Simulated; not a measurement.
System: CsCl-type CaSe, space group Pm-3m, 2 atoms in the cell, relaxed with r2SCAN; cubic a = 3.635 Å. Starting point: PBE, built-in PAW set, no spin polarisation, no spin-orbit coupling, 4×4×4 k mesh, 420 eV cutoff, fixed occupations. Many-body step: G0W0 with empty bands 109, screening cutoff 100 eV and frequency treatment contour deformation.

In PBE the smallest gap over these k points is 0.74 eV, with direct gaps of 0.74 eV at M, 1.93 eV at Γ and 4.64 eV at (0.25, 0.25, −0.50).

Q: What does G0W0 give?

A: Over the k points that were corrected, the smallest gap goes from 0.74 eV in PBE (direct at M) to 1.83 eV in G0W0 (direct at M), a change of +1.09 eV (+148 %). Counted from the valence top, the lowest empty level moves by +1.09 eV at M, +1.42 eV at Γ and +1.49 eV at (0.25, 0.25, −0.50): a spread of 0.40 eV on a mean of 1.33 eV, so one scissor shift describes this level only roughly. At (0.25, 0.25, −0.50) two empty levels change order: the one that is lowest in PBE moves by +1.53 eV. The top filled level also moves against the valence top, by −0.12 eV at (0.25, 0.25, −0.50). The quasiparticle weight (renormalisation factor) lies between 0.75 and 0.78 for the top filled and first empty levels.

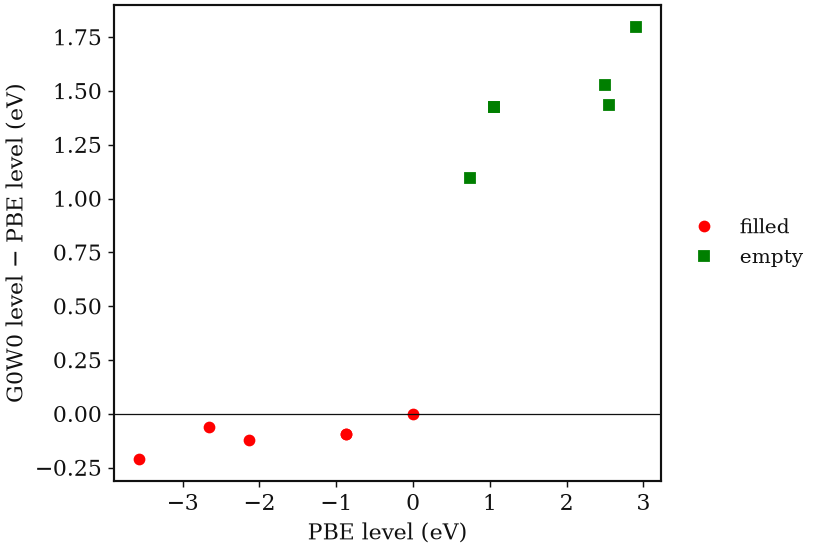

Change of each level from PBE to G0W0 against its PBE energy, both sets counted from their own valence top.

```
            k point  PBE direct gap (eV)  G0W0 direct gap (eV)
                  M                 0.74                  1.83
                  Γ                 1.93                  3.45
(0.25, 0.25, −0.50)                 4.64                  6.24
```

The k mesh is coarse (spacing up to 0.43 Å⁻¹), so the values aren't converged. The GW screening of so narrow a gap isn't settled on this k mesh. Spin-orbit coupling is left out, which matters for Se. The usual form of CaSe is rocksalt. Bands, cutoffs and mesh are finite, so these values aren't at the basis limit.

Timing: the run behind this (2 atoms in its input) took 17 s on one NVIDIA H100 GPU, with 2 threads of AMD EPYC 7R13 (Zen 3). The host was shared, and the program was a development build.
